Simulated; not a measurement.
## Run report: Al32As32, single-point calculation

- system: Al32As32 (64 atoms in the cell)
- method: DFT, r2SCAN, PAW, plane waves

The structure was built on a prototype by a generator.

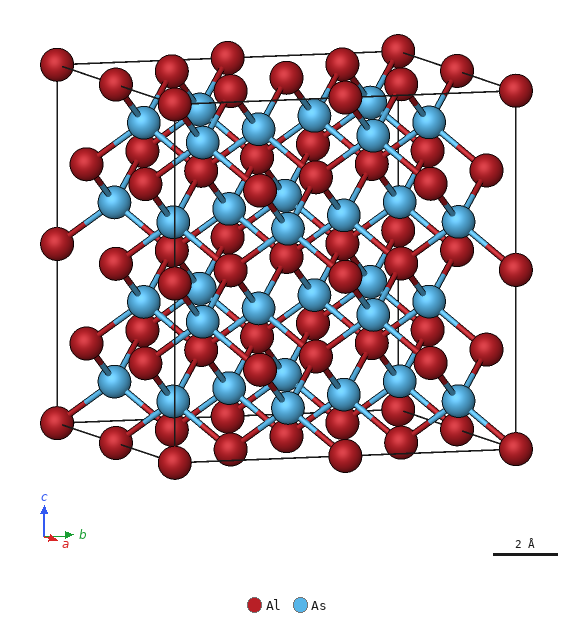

The structure (ball-and-stick view of the cell of the calculation, seen slightly off an axis). Near neighbours in the crystal (not all of them lie inside the picture): Al has 4 As at 2.46 Å; As has 4 Al at 2.46 Å.

### Results in brief

```json
{"quantity": "outcome", "value": "converged"}
{"quantity": "space group (tolerance 0.01 Å)", "value": "F-43m (216)"}
{"quantity": "electrons treated", "value": "576"}
{"quantity": "free energy", "value": "−172996.3084 eV"}
{"quantity": "Fermi energy", "value": "7.007 eV"}
{"quantity": "largest force (length of the vector)", "value": "under 0.001 eV/Å"}
{"quantity": "hardware", "value": "7 CPU threads, shared host"}
{"quantity": "wall time", "value": "32 s (CPU time 3.4 min)"}
{"quantity": "peak memory", "value": "5.7 GiB"}
```

### Remarks

The k-point mesh may be coarse for a cell of this size, so the results may not be converged.

### Input
```yaml
crystal:
  lattice:
    - [11.348197, 0.000000, 0.000000]
    - [0.000000, 11.348197, 0.000000]
    - [0.000000, 0.000000, 11.348197]
  atoms:
    - { symbol: Al, position: [0.000000, 0.000000, 0.000000] }
    - { symbol: Al, position: [0.000000, 0.000000, 0.500000] }
    - { symbol: Al, position: [0.000000, 0.500000, 0.000000] }
    - { symbol: Al, position: [0.000000, 0.500000, 0.500000] }
    - { symbol: Al, position: [0.500000, 0.000000, 0.000000] }
    - { symbol: Al, position: [0.500000, 0.000000, 0.500000] }
    - { symbol: Al, position: [0.500000, 0.500000, 0.000000] }
    - { symbol: Al, position: [0.500000, 0.500000, 0.500000] }
    - { symbol: Al, position: [0.250000, 0.250000, 0.000000] }
    - { symbol: Al, position: [0.250000, 0.250000, 0.500000] }
    - { symbol: Al, position: [0.250000, 0.750000, 0.000000] }
    - { symbol: Al, position: [0.250000, 0.750000, 0.500000] }
    - { symbol: Al, position: [0.750000, 0.250000, 0.000000] }
    - { symbol: Al, position: [0.750000, 0.250000, 0.500000] }
    - { symbol: Al, position: [0.750000, 0.750000, 0.000000] }
    - { symbol: Al, position: [0.750000, 0.750000, 0.500000] }
    - { symbol: Al, position: [0.250000, 0.000000, 0.250000] }
    - { symbol: Al, position: [0.250000, 0.000000, 0.750000] }
    - { symbol: Al, position: [0.250000, 0.500000, 0.250000] }
    - { symbol: Al, position: [0.250000, 0.500000, 0.750000] }
    - { symbol: Al, position: [0.750000, 0.000000, 0.250000] }
    - { symbol: Al, position: [0.750000, 0.000000, 0.750000] }
    - { symbol: Al, position: [0.750000, 0.500000, 0.250000] }
    - { symbol: Al, position: [0.750000, 0.500000, 0.750000] }
    - { symbol: Al, position: [0.000000, 0.250000, 0.250000] }
    - { symbol: Al, position: [0.000000, 0.250000, 0.750000] }
    - { symbol: Al, position: [0.000000, 0.750000, 0.250000] }
    - { symbol: Al, position: [0.000000, 0.750000, 0.750000] }
    - { symbol: Al, position: [0.500000, 0.250000, 0.250000] }
    - { symbol: Al, position: [0.500000, 0.250000, 0.750000] }
    - { symbol: Al, position: [0.500000, 0.750000, 0.250000] }
    - { symbol: Al, position: [0.500000, 0.750000, 0.750000] }
    - { symbol: As, position: [0.125000, 0.125000, 0.125000] }
    - { symbol: As, position: [0.125000, 0.125000, 0.625000] }
    - { symbol: As, position: [0.125000, 0.625000, 0.125000] }
    - { symbol: As, position: [0.125000, 0.625000, 0.625000] }
    - { symbol: As, position: [0.625000, 0.125000, 0.125000] }
    - { symbol: As, position: [0.625000, 0.125000, 0.625000] }
    - { symbol: As, position: [0.625000, 0.625000, 0.125000] }
    - { symbol: As, position: [0.625000, 0.625000, 0.625000] }
    - { symbol: As, position: [0.375000, 0.375000, 0.125000] }
    - { symbol: As, position: [0.375000, 0.375000, 0.625000] }
    - { symbol: As, position: [0.375000, 0.875000, 0.125000] }
    - { symbol: As, position: [0.375000, 0.875000, 0.625000] }
    - { symbol: As, position: [0.875000, 0.375000, 0.125000] }
    - { symbol: As, position: [0.875000, 0.375000, 0.625000] }
    - { symbol: As, position: [0.875000, 0.875000, 0.125000] }
    - { symbol: As, position: [0.875000, 0.875000, 0.625000] }
    - { symbol: As, position: [0.375000, 0.125000, 0.375000] }
    - { symbol: As, position: [0.375000, 0.125000, 0.875000] }
    - { symbol: As, position: [0.375000, 0.625000, 0.375000] }
    - { symbol: As, position: [0.375000, 0.625000, 0.875000] }
    - { symbol: As, position: [0.875000, 0.125000, 0.375000] }
    - { symbol: As, position: [0.875000, 0.125000, 0.875000] }
    - { symbol: As, position: [0.875000, 0.625000, 0.375000] }
    - { symbol: As, position: [0.875000, 0.625000, 0.875000] }
    - { symbol: As, position: [0.125000, 0.375000, 0.375000] }
    - { symbol: As, position: [0.125000, 0.375000, 0.875000] }
    - { symbol: As, position: [0.125000, 0.875000, 0.375000] }
    - { symbol: As, position: [0.125000, 0.875000, 0.875000] }
    - { symbol: As, position: [0.625000, 0.375000, 0.375000] }
    - { symbol: As, position: [0.625000, 0.375000, 0.875000] }
    - { symbol: As, position: [0.625000, 0.875000, 0.375000] }
    - { symbol: As, position: [0.625000, 0.875000, 0.875000] }
kpoints:
  mp_grid: { grid: [1, 1, 1] }
hamiltonian:
  xc: r2scan
scf:
  occupations: { method: fermi_dirac, width: 0.01 }
output:
  forces: true
  eigenvalues: true
  populations: true
  eigenstates: { kpoints: [[0, 0, 0]], e_range: [-6.0, 6.0], localisation: true }
```

### Output
```
Pseudopotentials: kind: paw
Functional definition: r2SCAN
  parameter k0 = 0.174
  parameter k1 = 0.065
  parameter a1 = 4.9479
  exchange = r2scan_x(k0 = k0, k1 = k1, a1 = a1)
  correlation = r2scan_c
Crystal: 64 atoms, lattice volume = 1461.439 Å³
Basis set: ecut = 500 eV, 37193 PW (Γ), exchange–correlation on 360×360×360 points (64 copies of the dense FFT grid, shifted against one another)
Bands: 352, of which v1, the nominal top of the filled ones, is band 288 counted from 1 (287 counted from 0)
Symmetry: 768 space group operations
Space group: F-43m (ITA 216), of the structure as read, at distance tolerance 1.1e-4 Å
k-points: 1
Non-local potential: Al, projectors of the file, l = 0: 2, l = 1: 2, l = 2: 1
Non-local potential: As, projectors of the file, l = 0: 2, l = 1: 2, l = 2: 3, l = 3: 1
PAW form: soft (Blöchl's): semilocal exchange-correlation on the pseudo side does not see the compensation charge
PAW frozen core: Al, regenerated for the run's functional (the file was generated under x = pbe(κ = 0.804, μ = 0.2195149727645171), c = pbe(β = 0.06672455060314922))
PAW frozen core: As, regenerated for the run's functional (the file was generated under x = pbe(κ = 0.804, μ = 0.2195149727645171), c = pbe(β = 0.06672455060314922))
PAW one-centre angular grid: Al, 302 points (default); XC on 160 Gauss nodes
PAW one-centre angular grid: As, 590 points (default); XC on 160 Gauss nodes
Initial density: superposition of atomic densities (neutral atoms: chi_scale 0, normalization atom), corrected by the library's trained network
Initial wavefunctions: pseudopotential atomic-orbital guess
Functional: x = r2scan, c = r2scan; τ floored in thin density (d = 2e-4 eV/Å³)
SCF iter   1: F=—  HF=-172995.595702 eV  |F-HF|=—  |Δ(HF+E_count)|=         —  Δρ=4.41e-3  dr2=5.49e-1  dr2_τ=3.10e-1  ethr=1.77e-3  ⟨swp⟩=6.0  Hψ=1255  notcnv=0  defer=25
preconditioner: auto → Resta (q_TF=auto, 2.336 Å⁻¹)  ε∞=3.9  [insulator: Δε(μ)=1.807 eV  Ē_g=9.079 eV  σ=0.010 eV  W_gap=1.00  n_scr=304 (ndim 8)  ℏωp=15.5 eV  f_vac=0.006  D(μ)=0.00/eV (n_scr^D=0)  ε∞_Penn≈3.9]
SCF iter   2: F=—  HF=-172996.330017 eV  |F-HF|=—  |Δ(HF+E_count)|=   7.34e-1  Δρ=2.67e-3  dr2=1.56e-1  dr2_τ=1.21e-3  ethr=9.53e-5  ⟨swp⟩=3.0  Hψ=708  notcnv=0  defer=56
SCF iter   3: F=—  HF=-172996.309360 eV  |F-HF|=—  |Δ(HF+E_count)|=   2.07e-2  Δρ=1.18e-3  dr2=2.65e-2  dr2_τ=3.26e-4  ethr=2.71e-5  ⟨swp⟩=2.0  Hψ=396  notcnv=0  defer=56
SCF iter   4: F=—  HF=-172996.307337 eV  |F-HF|=—  |Δ(HF+E_count)|=   2.02e-3  Δρ=3.05e-4  dr2=7.91e-4  dr2_τ=2.54e-5  ethr=4.61e-6  ⟨swp⟩=2.0  Hψ=431  notcnv=0  defer=56
SCF iter   5: F=—  HF=-172996.307663 eV  |F-HF|=—  |Δ(HF+E_count)|=   3.26e-4  Δρ=5.63e-5  dr2=5.99e-5  dr2_τ=3.10e-7  ethr=1.37e-7  ⟨swp⟩=2.0  Hψ=389  notcnv=0  defer=56
SCF iter   6: F=—  HF=-172996.308358 eV  |F-HF|=—  |Δ(HF+E_count)|=   6.96e-4  Δρ=8.78e-6  dr2=1.57e-6  dr2_τ=1.04e-8  ethr=1.04e-8  ⟨swp⟩=2.0  Hψ=584  notcnv=0  defer=56
SCF iter   7: F=-172996.308359 eV  HF=-172996.308359 eV  |F-HF|=2.54e-8  |Δ(HF+E_count)|=   3.76e-7  Δρ=1.93e-6  dr2=7.42e-8  dr2_τ=4.65e-10  ethr=1.74e-11  ⟨swp⟩=21.0  Hψ=1848  notcnv=0
SCF 1 converged in 7 iterations: F = -172996.308359 eV  dr2 = 7.42e-8
  greatest PAW one-centre occupation: 0.999 electrons in one spin orbital (limit 2), on the As atom at site 63 (counted from 0), in its partial waves of l = 2
NSCF: frozen V_eff on 1 k-points
SCF converged after 7 iterations
Free energy (F): -172996.308359 eV
Harris-Foulkes:  -172996.308359 eV  (|F-HF|=2.54e-8)
Internal energy: -172996.308359 eV  (E = F + TS)
E sigma→0 (E₀):  -172996.308359 eV
Fermi energy:    7.007245 eV
--- Per-component energies (eV) ---
  E_band       = -8868.357790
  E_kinetic    = 4074.071358
  E_local      = -67919.699934  (includes V_loc(G=0)·N_el)
  E_nonlocal   = -21128.184091
  E_hartree    = 36365.107543
  E_xc         = -3562.700731
  E_vxc        = -3705.959935  (∫ρ·V_xc dr)
  E_paw        = -74282.811714  (= ΣΔE_a)
  E_vpaw       = 6904.144943  (= ΣTr[D̂ρ^β])
  E_aug_tail   = -0.000223  (compensation charges beyond the density's cutoff)
  E_vtau       = 177.055410  (kinetic-family band-sum trace: ∫τ·v_τ [+ j·A + Jᵃ·Aᵃ] dr)
  E_ewald      = -46493.530061
  E_core_change = -48.560505  (= ΣΔE_core)
  E_smearing   = -0.000000  (= −TS)
  E_closure    = -0.000000  (closes the sum)
  Σ components = -172996.308359   (vs F -172996.308359, Δ=0.00e0)
--- Forces (eV/Å), atoms counted from 1 ---
  atom   1  Al    -0.00000000     0.00000000    -0.00000000
  atom   2  Al    -0.00000000     0.00000000    -0.00000000
  atom   3  Al    -0.00000000    -0.00000000     0.00000000
  atom   4  Al    -0.00000000    -0.00000000    -0.00000000
  atom   5  Al     0.00000000     0.00000000     0.00000000
  atom   6  Al     0.00000000     0.00000000     0.00000000
  atom   7  Al     0.00000000     0.00000000     0.00000000
  atom   8  Al     0.00000000     0.00000000     0.00000000
  atom   9  Al    -0.00000000    -0.00000000    -0.00000000
  atom  10  Al    -0.00000000    -0.00000000     0.00000000
  atom  11  Al    -0.00000000    -0.00000000     0.00000000
  atom  12  Al    -0.00000000    -0.00000000     0.00000000
  atom  13  Al     0.00000000     0.00000000    -0.00000000
  atom  14  Al     0.00000000     0.00000000    -0.00000000
  atom  15  Al     0.00000000     0.00000000     0.00000000
  atom  16  Al     0.00000000     0.00000000    -0.00000000
  atom  17  Al    -0.00000000    -0.00000000    -0.00000000
  atom  18  Al    -0.00000000    -0.00000000     0.00000000
  atom  19  Al    -0.00000000    -0.00000000     0.00000000
  atom  20  Al    -0.00000000    -0.00000000    -0.00000000
  atom  21  Al     0.00000000     0.00000000     0.00000000
  atom  22  Al     0.00000000     0.00000000     0.00000000
  atom  23  Al     0.00000000     0.00000000    -0.00000000
  atom  24  Al     0.00000000     0.00000000    -0.00000000
  atom  25  Al    -0.00000000    -0.00000000    -0.00000000
  atom  26  Al    -0.00000000     0.00000000     0.00000000
  atom  27  Al    -0.00000000    -0.00000000     0.00000000
  atom  28  Al    -0.00000000    -0.00000000     0.00000000
  atom  29  Al     0.00000000     0.00000000     0.00000000
  atom  30  Al     0.00000000     0.00000000     0.00000000
  atom  31  Al     0.00000000     0.00000000    -0.00000000
  atom  32  Al     0.00000000     0.00000000    -0.00000000
  atom  33  As     0.00000000     0.00000000     0.00000000
  atom  34  As     0.00000000     0.00000000     0.00000000
  atom  35  As     0.00000000     0.00000000     0.00000000
  atom  36  As     0.00000000     0.00000000    -0.00000000
  atom  37  As     0.00000000     0.00000000     0.00000000
  atom  38  As     0.00000000     0.00000000     0.00000000
  atom  39  As     0.00000000     0.00000000     0.00000000
  atom  40  As     0.00000000     0.00000000     0.00000000
  atom  41  As     0.00000000     0.00000000    -0.00000000
  atom  42  As     0.00000000    -0.00000000    -0.00000000
  atom  43  As     0.00000000    -0.00000000    -0.00000000
  atom  44  As     0.00000000    -0.00000000    -0.00000000
  atom  45  As     0.00000000     0.00000000     0.00000000
  atom  46  As     0.00000000     0.00000000    -0.00000000
  atom  47  As     0.00000000     0.00000000     0.00000000
  atom  48  As     0.00000000     0.00000000     0.00000000
  atom  49  As     0.00000000    -0.00000000    -0.00000000
  atom  50  As     0.00000000    -0.00000000    -0.00000000
  atom  51  As     0.00000000     0.00000000    -0.00000000
  atom  52  As     0.00000000     0.00000000    -0.00000000
  atom  53  As     0.00000000     0.00000000     0.00000000
  atom  54  As     0.00000000     0.00000000     0.00000000
  atom  55  As     0.00000000     0.00000000     0.00000000
  atom  56  As     0.00000000     0.00000000     0.00000000
  atom  57  As     0.00000000     0.00000000     0.00000000
  atom  58  As     0.00000000     0.00000000     0.00000000
  atom  59  As     0.00000000     0.00000000     0.00000000
  atom  60  As     0.00000000     0.00000000     0.00000000
  atom  61  As     0.00000000     0.00000000     0.00000000
  atom  62  As     0.00000000     0.00000000     0.00000000
  atom  63  As     0.00000000     0.00000000     0.00000000
  atom  64  As     0.00000000     0.00000000     0.00000000
  max |Σ_I F_I| component: 1.98e-23 eV/Å
--- Band table (eV) ---
  k-point 0: bands = ["-28.7950", "-28.7950", "-28.7950", "-28.7945", "-28.7945", "-28.7945", "-28.7945", "-28.7945", "-28.7945", "-28.7941", ... 142 levels left out ..., "-28.7805", "-28.7805", "-28.7805", "-28.7805", "-28.7805", "-28.7801", "-28.7801", "-28.7801", "-6.1605", "-5.3529", "-5.3529", "-5.3529", "-5.3529", "-5.3529", "-5.3529", "-4.7695", "-4.7695", "-4.7695", "-4.7695", "-4.7695", "-4.7695", "-4.7695", "-4.7695", "-4.7695", "-4.7695", "-4.7695", "-4.7695", "-4.6871", "-4.6871",
      "-4.6871", "-4.6871", "-4.1146", "-4.1146", "-4.1146", "-4.0823", "-4.0823", "-4.0823", "-4.0823", "-4.0823", "-4.0823", "0.4431", "0.4431", "0.4431", "0.4431", "0.5949", "0.5949", "0.5949", "0.9568", "0.9568", "0.9568", "0.9568", "0.9568", "0.9568", "1.5142", "1.5142", "1.5142", "1.5142", "1.5142", "1.5142", "1.5142", "1.5142", "1.5142", "1.5142", "1.5142", "1.5142", "2.8694", "2.8694", "2.8694", "2.8694",
      "2.8694", "2.8694", "2.9096", "2.9096", "2.9096", "2.9096", "2.9096", "2.9096", "3.2029", "3.2029", "3.2029", "3.2029", "3.2029", "3.2029", "3.2029", "3.2029", "3.2029", "3.2029", "3.2029", "3.2029", "3.2515", "3.2515", "3.2515", "3.2515", "3.2515", "3.2515", "3.8818", "3.8818", "3.8818", "3.8818", "3.8818", "3.8818", "4.7420", "4.7420", "4.7420", "4.7420", "4.7420", "4.7420", "4.7420", "4.7420",
      "4.7420", "4.7420", "4.7420", "4.7420", "5.1927", "5.1927", "5.1927", "5.1927", "5.1927", "5.1927", "5.1927", "5.1927", "5.1927", "5.1927", "5.1927", "5.1927", "5.2650", "5.2650", "5.2650", "5.2650", "5.2650", "5.2650", "5.2650", "5.2650", "6.1128", "6.1128", "6.1128", "7.9016", "7.9016", "7.9016", "8.7307", "8.7307", "8.7307", "8.7307", "8.7599", "8.7878", "8.7878", "8.7878", "9.0879", "9.0879",
      "9.0879", "9.0879", "9.0879", "9.0879", "9.9497", "9.9497", "9.9497", "9.9497", "9.9497", "9.9497", "9.9497", "9.9497", "9.9497", "9.9497", "9.9497", "9.9497", "10.3254", "10.3254", "10.3254", "10.3254", "10.3254", "10.3254", "10.8069", "10.8069", "10.8069", "10.8176", "10.8176", "10.8176", "10.8176", "10.8176", "10.8176", "11.2065", "11.2065", "11.2065", "11.2065", "11.2065", "11.2065", "11.2065", "11.2065", "12.2492",
      "12.2492", "12.2492", "12.2492", "12.2492", "12.2492", "12.3828", "12.3828", "12.3828", "12.3828", "12.3828", "12.3828"]
--- Löwdin populations: 64 sites ---
  site symbol       q [e]
     0     Al      2.5194
     1     Al      2.5194
     2     Al      2.5194
     3     Al      2.5194
     4     Al      2.5194
     5     Al      2.5194
     6     Al      2.5194
     7     Al      2.5194
     8     Al      2.5194
     9     Al      2.5194
    10     Al      2.5194
    11     Al      2.5194
    12     Al      2.5194
    13     Al      2.5194
    14     Al      2.5194
    15     Al      2.5194
    16     Al      2.5194
    17     Al      2.5194
    18     Al      2.5194
    19     Al      2.5194
    20     Al      2.5194
    21     Al      2.5194
    22     Al      2.5194
    23     Al      2.5194
    24     Al      2.5194
    25     Al      2.5194
    26     Al      2.5194
    27     Al      2.5194
    28     Al      2.5194
    29     Al      2.5194
    30     Al      2.5194
    31     Al      2.5194
    32     As     15.4256
    33     As     15.4256
    34     As     15.4256
    35     As     15.4256
    36     As     15.4256
    37     As     15.4256
    38     As     15.4256
    39     As     15.4256
    40     As     15.4256
    41     As     15.4256
    42     As     15.4256
    43     As     15.4256
    44     As     15.4256
    45     As     15.4256
    46     As     15.4256
    47     As     15.4256
    48     As     15.4256
    49     As     15.4256
    50     As     15.4256
    51     As     15.4256
    52     As     15.4256
    53     As     15.4256
    54     As     15.4256
    55     As     15.4256
    56     As     15.4256
    57     As     15.4256
    58     As     15.4256
    59     As     15.4256
    60     As     15.4256
    61     As     15.4256
    62     As     15.4256
    63     As     15.4256
  spilling = 0.003056 (of n_electrons = 576.000000)
```
